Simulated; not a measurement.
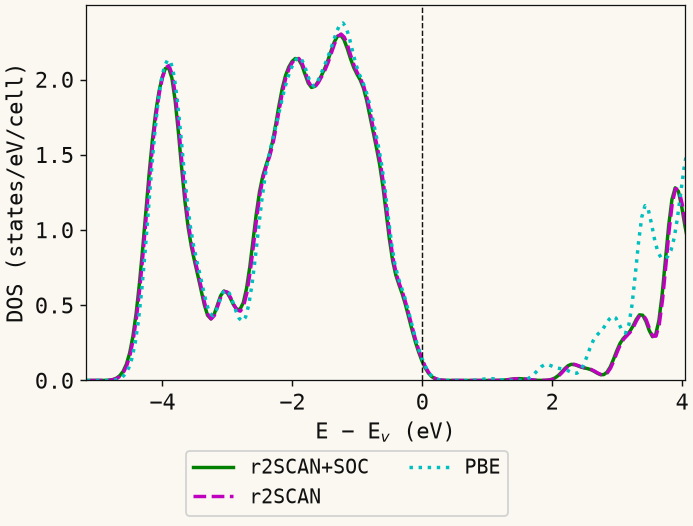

Total densities of states of CdS, space group I-4m2, 2 atoms in the cell, zincblende type, epitaxial (xy) strain −3.0%, by three methods on the same cell. The curves are built from the levels of the k mesh with Gaussians 0.3 eV wide, which also blur the band edges. Each is counted from its own valence-band top.

**How do the methods compare?**

r2SCAN+SOC gives a gap of 1.48 eV, r2SCAN gives a gap of 1.50 eV and PBE gives a gap of 1.05 eV.

Settings. r2SCAN+SOC: DFT, r2SCAN with spin-orbit coupling, plane waves, PAW, 8×8×8 k mesh, 500 eV cutoff, Fermi-Dirac smearing of 0.02 eV. r2SCAN: DFT, r2SCAN, plane waves, PAW, no spin polarisation, 8×8×8 k mesh, 500 eV cutoff. PBE: DFT, PBE, plane waves, PAW, no spin polarisation, 8×8×8 k mesh, 420 eV cutoff, Fermi-Dirac smearing of 0.02 eV.

Cost: 3 timed runs behind this (inputs of 2 atoms) took 2.1 to 11 s of wall time each, on 2 threads of AMD EPYC 7R13 (Zen 3), plus one NVIDIA H100 GPU for one of the runs. The hosts were shared with other jobs. The program was a development build.
